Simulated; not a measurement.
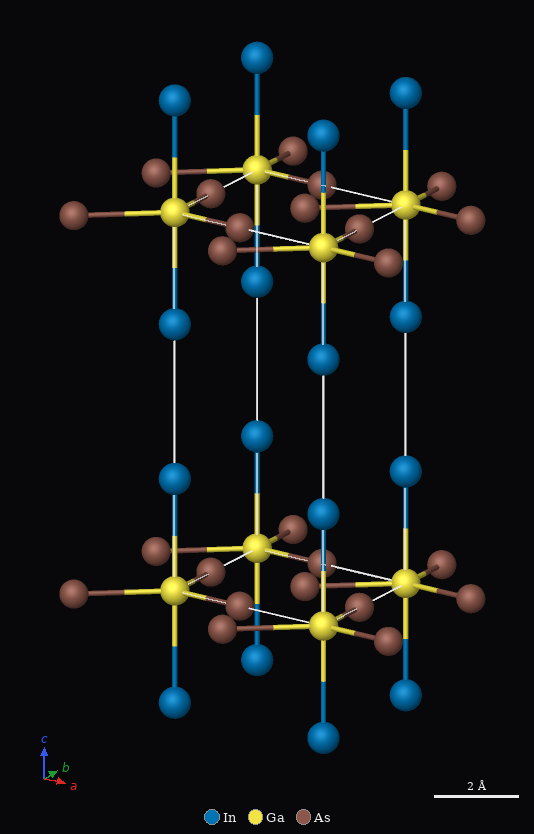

Drawn in the ball-and-stick manner and seen slightly off an axis. The lines enclose the simulation cell; boundary atoms appear with their images. Finite groups of bonded atoms are drawn whole.

```yaml
crystal:
  lattice:
    - [5.62357, 0.00000, 0.00000]
    - [-2.81179, 4.87016, 0.00000]
    - [0.00000, 0.00000, 9.26692]
  atoms:
    - { symbol: In, position: [0.00000, 0.00000, 0.29574] }
    - { symbol: In, position: [0.00000, 0.00000, 0.70426] }
    - { symbol: Ga, position: [0.00000, 0.00000, 0.00000] }
    - { symbol: As, position: [0.43725, 0.00000, 0.00000] }
    - { symbol: As, position: [0.00000, 0.43725, 0.00000] }
    - { symbol: As, position: [0.56275, 0.56275, 0.00000] }
```

Theory: DFT PBE, scalar-relativistic, plane waves, PAW. Numerical settings: wavefunction cutoff 420 eV, a 12×12×4 grid in reciprocal space, Gaussian smearing of 0.1 eV, no spin polarisation.

Give the Bader charge of each element.

In +0.35 e; Ga +0.26 e; As -0.32 e.

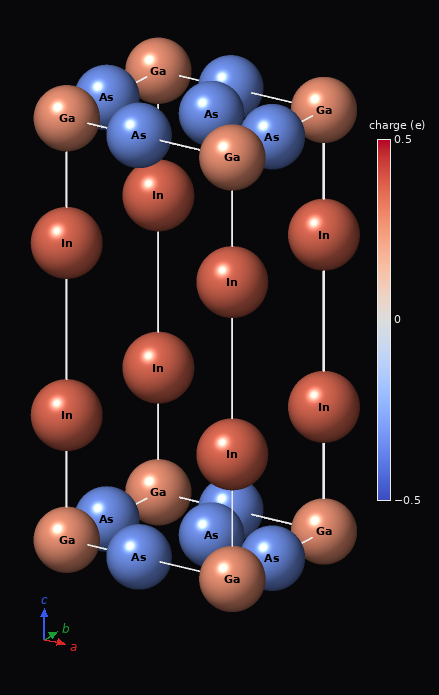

The atoms coloured by those charges.

It derives from a random cell made by a generator, so it need not be a real form of the compound. Earlier steps of the study may have refined or changed the cell and positions. It was the input of a calculation with the program.

The PBE single point behind this (6 atoms in its input) needed 2.4 min (wall time) on one thread of Intel Xeon 6975P-C (Granite Rapids), with a peak memory of 1.3 GiB. The command was `dft run input.yaml --threads 1 --pin off --max-ram 2560MiB --backend cpu --events-out ev --progress --plain --runs-dir out`. The host was shared, and the program was a development build.
